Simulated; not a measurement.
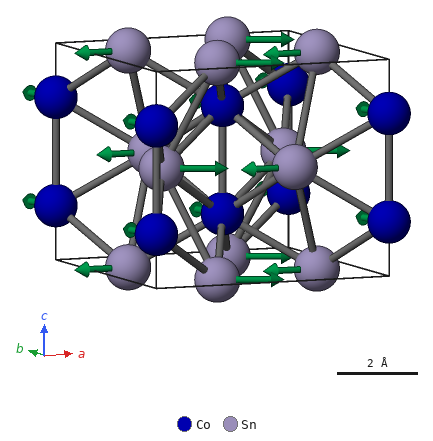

One vibrational mode of solid CoSn$_{2}$ (a generated structure) at the zone centre. The green arrows give the relative displacements of the atoms. A ball-and-stick model of the conventional cell (2 times the calculation's cell), seen slightly off an axis. Lengths and directions refer to the drawn axes.

Method: DFT PBE, scalar-relativistic, plane waves, PAW.

Input file:
```yaml
crystal:
  lattice:
    - [-3.1910069963, 3.1910069963, 2.7500021089]
    - [3.1910069963, -3.1910069963, 2.7500021089]
    - [3.1910069963, 3.1910069963, -2.7500021089]
  atoms:
    - { symbol: Co, position: [0.75, 0.75, 0.0] }
    - { symbol: Co, position: [0.25, 0.25, 0.0] }
    - { symbol: Sn, position: [0.1663554924, 0.3336445076, 0.5] }
    - { symbol: Sn, position: [0.8336445076, 0.6663554924, 0.5] }
    - { symbol: Sn, position: [0.3336445076, 0.8336445076, 0.1672890151] }
    - { symbol: Sn, position: [0.6663554924, 0.1663554924, 0.8327109849] }
basis:
  ecutwfc: 420
kpoints:
  mp_grid: { grid: [10, 10, 10] }
hamiltonian:
  xc: pbe
scf:
  occupations: { method: fermi_dirac, width: 0.15 }
output:
  eigenvalues: true
phonons:
  method: dfpt
  eigenvectors: true
  qmesh: [2, 2, 2]
  temperatures: { t_max: 1000, t_step: 100 }
  qpath:
    path:
      - [[0.0, 0.0, 0.0], [0.0, 0.0, 0.5], [-0.5, 0.5, 0.5], [0.0, 0.0, 0.0], [0.43567377, 0.43567377, -0.43567377]]
      - [[-0.43567377, 0.56432623, 0.43567377], [-0.5, 0.5, 0.5]]
      - [[0.0, 0.0, 0.5], [0.25, 0.25, 0.25], [0.0, 0.5, 0.0], [0.0, 0.0, 0.0]]
    npoints: 8
```

Run as
```bash
dft run input.yaml --threads 4 --pin off --max-ram 8192MiB --backend cpu --events-out ev --progress --plain --runs-dir out
```

The frequencies depend somewhat on the k-mesh and the smearing.

### Describe the mode and give its frequency.

This is the E_u mode (doubly degenerate; one member of the set is drawn) at 111 cm⁻¹, optical level 3 of 11, counted from below, infrared-active by symmetry. The kinetic energy is shared as Sn 84 %, Co 16 %. The crystal is a metal, so free carriers screen the infrared response.

Timing: a run of the PBE phonon calculation behind this took 28 min of wall time on 4 threads of Intel Xeon Platinum 8488C (Sapphire Rapids), with a peak memory of 6.5 GiB. The host was shared, and the program was a development build.
